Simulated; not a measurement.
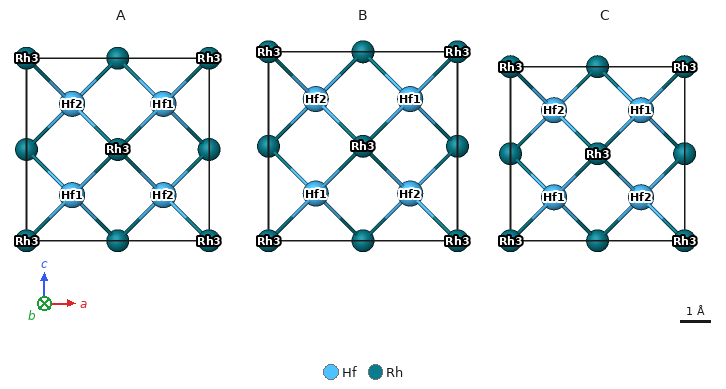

3 geometries from one relaxation of a crystal of Hf$_{2}$Rh (built on the fluorite_225 type) (coarse preliminary run), in shuffled order. The picture is a ball-and-stick view of the conventional cell (4 times the calculation's cell), seen along the b axis. Lengths and directions refer to the drawn axes.

Case: fluorite type (Fm-3m, No. 225).

All numbers below come from DFT PBE, scalar-relativistic, plane waves, PAW. Settings: plane-wave cutoff 420 eV; k-point mesh 6 × 6 × 6; occupations gaussian; smearing width 0.1 eV; no spin polarisation; cell and atoms relaxed; force threshold 0.04 eV/Å; at most 70 steps.

### Order the frames from highest to lowest energy.

C, A, B. They are steps 0, 1, 5, at +656 meV per atom, +109 meV per atom relative to the last. Over 4 accepted moves (5 points after the start) the energy falls by 656 meV per atom. All forces vanish by symmetry, so only the cell relaxes. The pressure goes from 53.93 to 0.32 GPa. At 1 point the geometry stayed and the basis and grid were re-selected for the new cell (energy shift of 4.7 meV per atom at most each time). The atoms keep their places relative to the cell (all moves are under 0.005 Å). The drawn cell changes as follows: a = b = c 5.882 → 6.384 Å (+8.6 %); the volume changes by +27.9 %. Some distances before and after: Hf1–Hf2 2.941 → 3.192 Å, Hf1–Rh3 2.547 → 2.765 Å. The space group stays Fm-3m (No. 225).

Run time: the PBE cell relaxation behind this (3 atoms in its input) took 15 s of wall time on one thread of Arm Neoverse V2, with a peak memory of 0.36 GiB. The command was `dft run input.yaml --threads 1 --pin off --max-ram 2560MiB --backend cpu --events-out ev --progress --plain --runs-dir out`. The host was shared, so the time is rough. The program was a development build.
